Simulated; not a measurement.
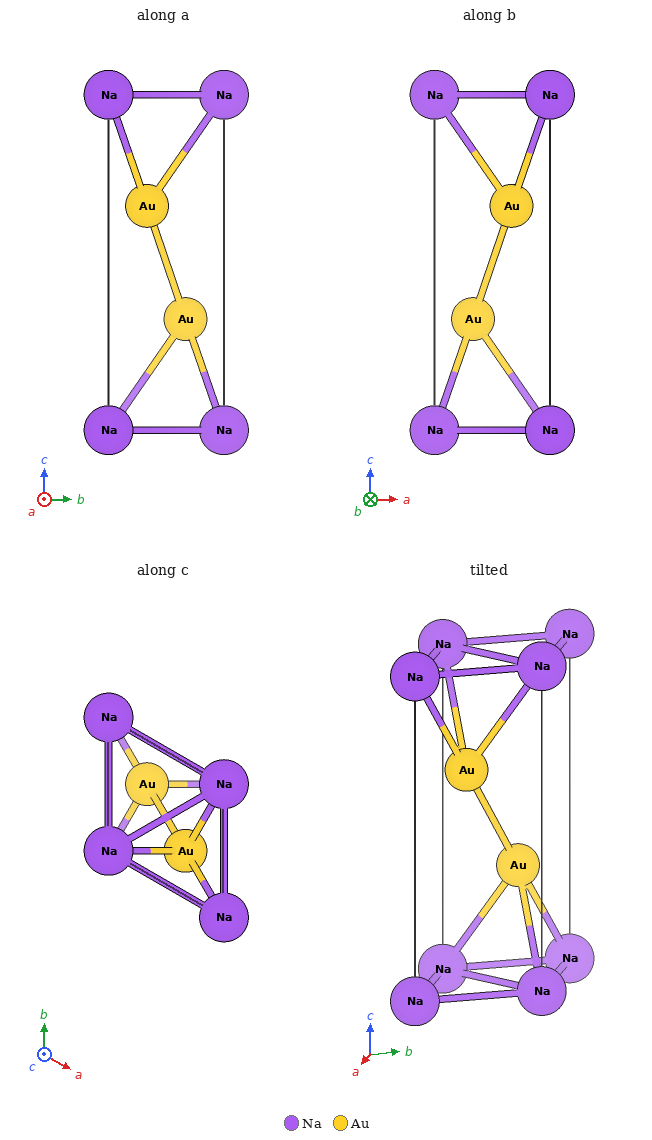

Ball-and-stick representation of a periodic structure, projected along the a axis, along the b axis, along the c axis and slightly off an axis. The parallelepiped is the conventional unit cell.

Lattice parameters: a = 2.9645 Å, b = 2.9645 Å, c = 7.4608 Å, α = 90.000°, β = 90.000°, γ = 120.000°.

Question: Express the structure as a CIF with its space group and independent sites, with free fractional coordinates to two decimals.

Answer:
```cif
data_structure
_symmetry_space_group_name_H-M 'P -3 m 1'
_symmetry_Int_Tables_number 164
_cell_length_a 2.9645
_cell_length_b 2.9645
_cell_length_c 7.4608
_cell_angle_alpha 90.000
_cell_angle_beta 90.000
_cell_angle_gamma 120.000
_cell_volume 56.78
loop_
_atom_site_label
_atom_site_type_symbol
_atom_site_symmetry_multiplicity
_atom_site_Wyckoff_symbol
_atom_site_fract_x
_atom_site_fract_y
_atom_site_fract_z
_atom_site_occupancy
Na1 Na 1 a 0.00 0.00 0.00 1
Au1 Au 2 d 0.3333 0.6667 0.33 1
```

Origin of the cell: a structure type filled with these elements by a generator (whether the compound takes this form wasn't checked). Relaxation method: unnamed code, DFT PBE, scalar-relativistic, plane waves, PAW.

Time and hardware: the PBE cell relaxation behind this (3 atoms in its input) took 75 s on one thread of Arm Neoverse V2, with a peak memory of 0.52 GiB. The command was `dft run input.yaml --threads 1 --pin off --max-ram 2048MiB --backend cpu --events-out ev --progress --plain --runs-dir out`. The host was shared, and the program was a development build.
